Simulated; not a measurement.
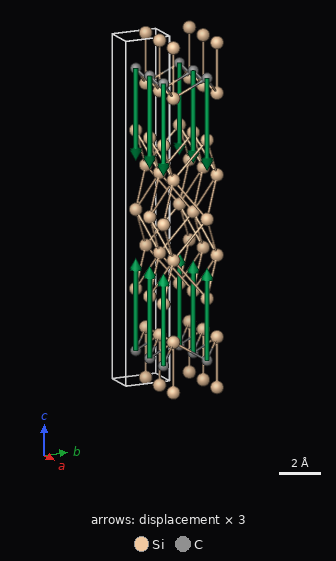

A relaxation of solid Si$_{4}$C (a generated structure, set up in P-6m2). The starting structure is drawn; green arrows show the displacements (the part carried along by the change of the cell is left out), magnified 3 times.

Style: ball-and-stick. Shown: the cell of the calculation, repeated 3 × 2 × 1 with one cell outlined, slightly off an axis.

These are results of an electronic-structure code, DFT PBE, scalar-relativistic, plane waves, PAW, not measurements. Set-up: plane-wave cutoff 420 eV; k-point mesh 12 × 12 × 4; occupations gaussian; smearing width 0.1 eV; no spin polarisation; cell and atoms relaxed; force threshold 0.01 eV/Å; at most 80 steps.

Q: What did the optimiser do to the structure, and how much energy did it gain?

A: The largest moves relative to the cell, 1.49 Å, are those of C atoms. By element the largest moves are C 1.49 Å, Si 0.51 Å. The volume changes by +11.9 %, with a = b 2.938 → 3.195 Å (+8.7 %), c 17.034 → 16.113 Å (−5.4 %). Among the contacts that change: C–Si 2.292 → 3.481 Å, C–Si 3.059 → 1.913 Å, Si–Si 2.705 → 3.113 Å, Si–Si 2.572 → 2.377 Å. New near contacts form: C–Si (3.06 → 1.91 Å). Bond angles that change, for instance: Si–Si–C 60.7° → 107.9°, Si–Si–Si 98.2° → 81.6°, Si–Si–Si 69.7° → 84.4°. The space group stays P-6m2 (No. 187). The energy falls by 3.073 eV per cell of the calculation in 23 accepted moves (26 points after the start). The largest force component goes from 0.15 to 0.00075 eV/Å. Pressure: 0.29 GPa at the start and 0.00 GPa at the end. The line search rejected the trial step at point 16 of the run, counted from 0. The SCF was repeated twice at an unchanged geometry on a basis and grid sized afresh for the cell, which shifted the energy by 30.9 meV per cell of the calculation at most. Cost: 6.7 min on 1 thread of Intel(R) Xeon(R) Platinum 8488C (Sapphire Rapids), with other jobs on the host, peak memory 0.54 GiB.
